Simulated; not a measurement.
```cif
data_structure
_symmetry_space_group_name_H-M 'P 1'
_symmetry_Int_Tables_number 1
_cell_length_a 5.3961
_cell_length_b 5.3961
_cell_length_c 3.7868
_cell_angle_alpha 90.000
_cell_angle_beta 90.000
_cell_angle_gamma 90.000
_cell_volume 110.27
loop_
_atom_site_label
_atom_site_type_symbol
_atom_site_fract_x
_atom_site_fract_y
_atom_site_fract_z
_atom_site_occupancy
Pt1 Pt 0.50000 0.50000 0.50000 1
Pt2 Pt 0.00000 0.00000 0.00000 1
S1 S 0.69075 0.69075 0.00000 1
S2 S 0.80925 0.19075 0.50000 1
S3 S 0.30925 0.30925 0.00000 1
S4 S 0.19075 0.80925 0.50000 1
```

Space group P4₂/mnm; a cell that goes back to a database of computed crystals (as listed there, or changed since), not necessarily the ambient phase; started from the MgH2-136 prototype, which need not be the ambient phase.

Computed with DFT, r2SCAN+rVV10, plane waves, PAW.

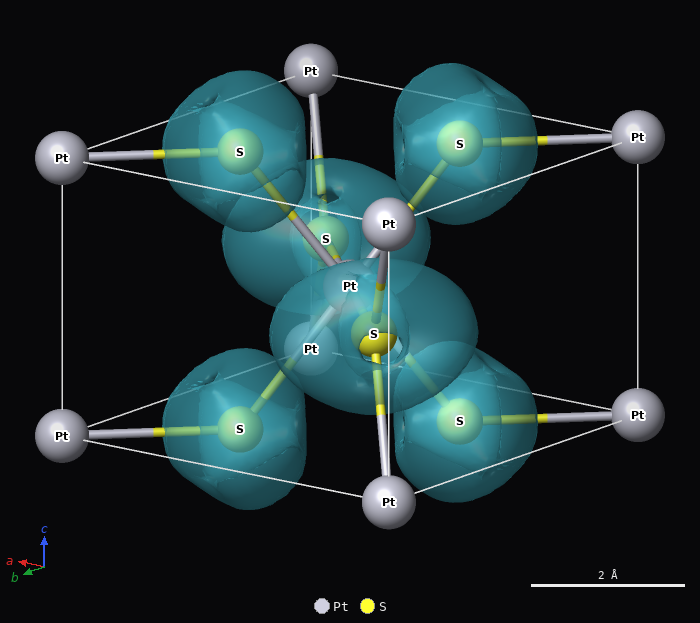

PtS₂. Isosurface of the ELF at 0.7 (cyan), seen at an oblique angle. Only the valence region is drawn (cores and ρ < 0.01 e/Å³ removed). Sticks mark near contacts.

Core electrons are frozen (PAW), and the valence fields are smoothed inside the atomic spheres.

### Where are the electrons localised?

The ELF exceeds this value in four regions wrapped around S (the valence shell of each), counted in one cell of 6 atoms. Any copies at cell faces, edges or corners count once. Profiles from the grid: Pt–S (2.36 Å): the ELF peaks at about 0.85 in the valence shell of S, 0.8 Å from its nucleus, and is about 0.40 at the midpoint.

The r2SCAN+rVV10 single point behind this (6 atoms in its input) took 20 s of wall time on 2 threads of Arm Neoverse V2, with a peak memory of 0.77 GiB. Launch command: `dft run input.yaml --threads 2 --pin off --max-ram 2211MiB --backend cpu --events-out ev --progress --plain --runs-dir out`. The host was shared, so the time is rough. The program was a development build.
